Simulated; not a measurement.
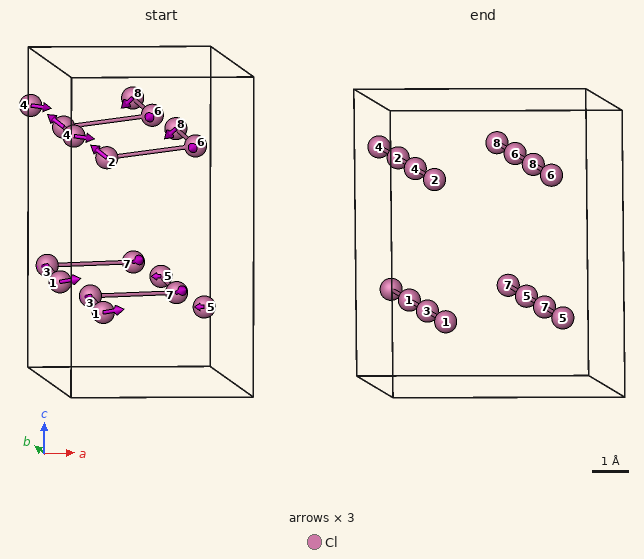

The structure of crystalline Cl (a generated structure, set up in P1) (coarse preliminary run) before (left) and after (right) a relaxation, at one scale. The purple arrows give the displacements (the part carried along by the change of the cell is left out), 3 times their true length.

Style: ball-and-stick. Shown: the cell of the calculation, repeated 1 × 2 × 1 with one cell outlined, slightly off an axis.

Method: DFT PBE, scalar-relativistic, plane waves, PAW.

Input file:
```yaml
crystal:
  lattice:
    - [5.2042367858, -0.0587681204, -0.0786691765]
    - [-0.0587681204, 5.3532652727, -0.0184552608]
    - [-0.1357468399, -0.0318452975, 9.0733845501]
  atoms:
    - { symbol: Cl, position: [0.2431744577, 0.2817725271, 0.2389276079] }
    - { symbol: Cl, position: [0.2464679969, 0.2200879748, 0.7282899417] }
    - { symbol: Cl, position: [0.2697470388, 0.692416601, 0.2510026834] }
    - { symbol: Cl, position: [0.1928792341, 0.7564702938, 0.7446738269] }
    - { symbol: Cl, position: [0.7901217041, 0.2540845244, 0.2576388296] }
    - { symbol: Cl, position: [0.744716479, 0.2696211514, 0.7593849297] }
    - { symbol: Cl, position: [0.7671680402, 0.7963686347, 0.250661733] }
    - { symbol: Cl, position: [0.7457250492, 0.7291782927, 0.7694204477] }
basis:
  ecutwfc: 420
kpoints:
  mp_grid: { grid: [4, 4, 4] }
hamiltonian:
  xc: pbe
scf:
  occupations: { method: gaussian, width: 0.2 }
  lower_state_search: "off"
output:
  forces: true
  stress: true
  eigenvalues: true
relax:
  adjacent_minimum: "off"
  f_tol: 0.025
  max_steps: 60
  cell: { stress_tol: 0.25 }
```

Launched with:
```bash
dft run input.yaml --threads 1 --pin off --max-ram 2560MiB --backend cpu --events-out ev --progress --plain --runs-dir out
```

Question: Describe what moved and what it gained.

Answer: The run was cut off at its time limit before the relaxation converged, so the last structure is only a point on the way. The largest move relative to the cell is that of Cl3, 0.29 Å roughly along +b. The drawn cell changes as follows: a 5.205 → 6.638 Å (+27.5 %), b 5.354 → 4.629 Å (−13.5 %), c 9.074 → 8.182 Å (−9.8 %), α 90.4° → 93.7°, β 91.7° → 92.9°, γ 91.3° → 90.2°; the volume changes by −0.8 %. Some distances before and after: Cl4–Cl8 2.346 → 3.269 Å, Cl1–Cl5 2.371 → 3.288 Å, Cl1–Cl3 3.164 → 2.313 Å, Cl2–Cl6 2.608 → 3.343 Å. New near contacts form: Cl1–Cl3 (3.16 → 2.31 Å), Cl2–Cl4 (2.89 → 2.31 Å), Cl5–Cl7 (2.91 → 2.31 Å), Cl6–Cl8 (2.90 → 2.31 Å). Near contacts open: Cl1–Cl5 (2.37 → 3.29 Å), Cl4–Cl8 (2.35 → 3.27 Å). The space group stays P1 (No. 1). Over 10 geometry steps the energy falls by 409 meV per atom. Largest force component: 1.3 eV/Å at the start, 0.083 eV/Å at the end. The pressure goes from 2.24 to 0.00 GPa. The run took 9.6 min on 1 thread of Arm Neoverse N1 (shared host), peak memory 0.52 GiB.
